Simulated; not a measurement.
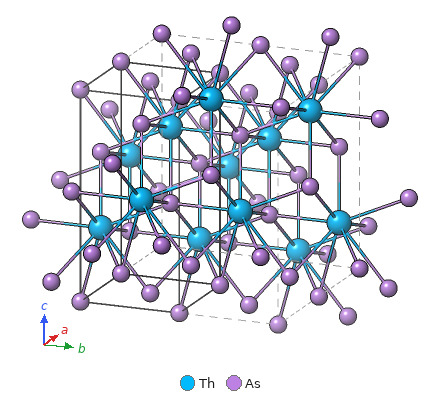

The structure; the drawing may span several cells.

Given this structure, coordinates from a relaxation at fixed volume with the program, DFT PBE, scalar-relativistic, plane waves, PAW, written in its standard cell:

Space group P4/nmm:1 (No. 129). a = 4.129 Å, b = 4.129 Å, c = 8.534 Å, α = 90.00°, β = 90.00°, γ = 90.00°
```tsv
atom	site	symmetry	x	y	z
Th	2c	4mm	0.5000	0.0000	0.2825
As	2c	4mm	0.5000	0.0000	0.6404
As	2a	-4m2	0.0000	0.0000	0.0000
```

**Predict the [110] zone-axis pattern (120 kV, kinematic, B = 1 Å²).**

The spots form a rectangular net whose two shortest vectors correspond to d = 8.53 Å and 2.92 Å, 90.0° apart. They are 0 0 1 (weak) and 1 -1 0. The pattern has symmetry 2mm. Reflections such as 2 -2 -1, 2 -2 1, 1 -1 -7 are allowed by the space group alone, but for these atoms absent or too weak to see.

Strongest reflections with d > 0.88 Å, one of each family (|F|² from tabulated Gaussian fits of the electron scattering factors, times a small damping for the curvature of the Ewald sphere):

| hkl | d (Å) | I (strongest = 100) |
| --- | --- | --- |
| 0 0 3 | 2.845 | 100 |
| 1 -1 2 | 2.410 | 78 |
| 1 -1 0 | 2.920 | 52 |
| 2 -2 0 | 1.460 | 42 |
| 1 -1 1 | 2.763 | 41 |
| 0 0 2 | 4.267 | 31 |

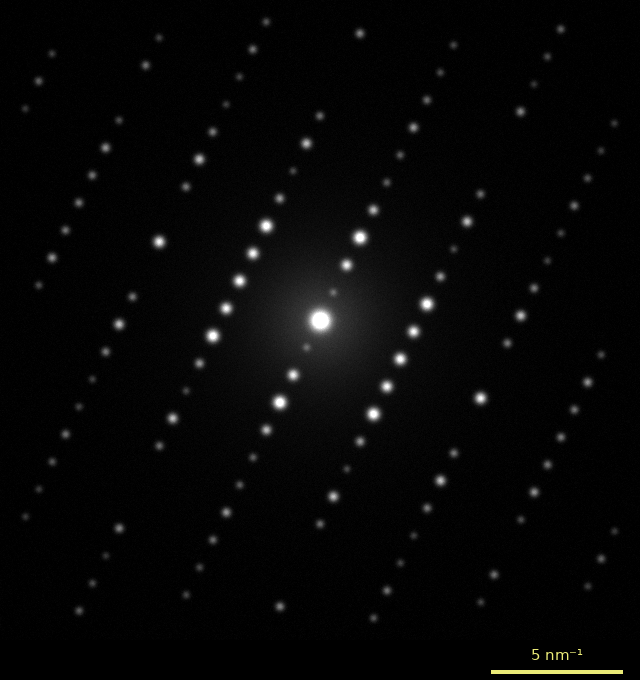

Calculated pattern, seen from the source side with [110] pointing towards the source.

The PBE fixed-volume relaxation behind this (6 atoms in its input) needed 6.8 s of wall time on 8 threads of AMD EPYC 9B14 (Zen 4), with a peak memory of 0.85 GiB. Launch command: `dft run input.yaml --threads 8 --pin off --max-ram 12288MiB --backend cpu --events-out ev --progress --plain --runs-dir out`. The host was shared with other jobs. The program was a development build.
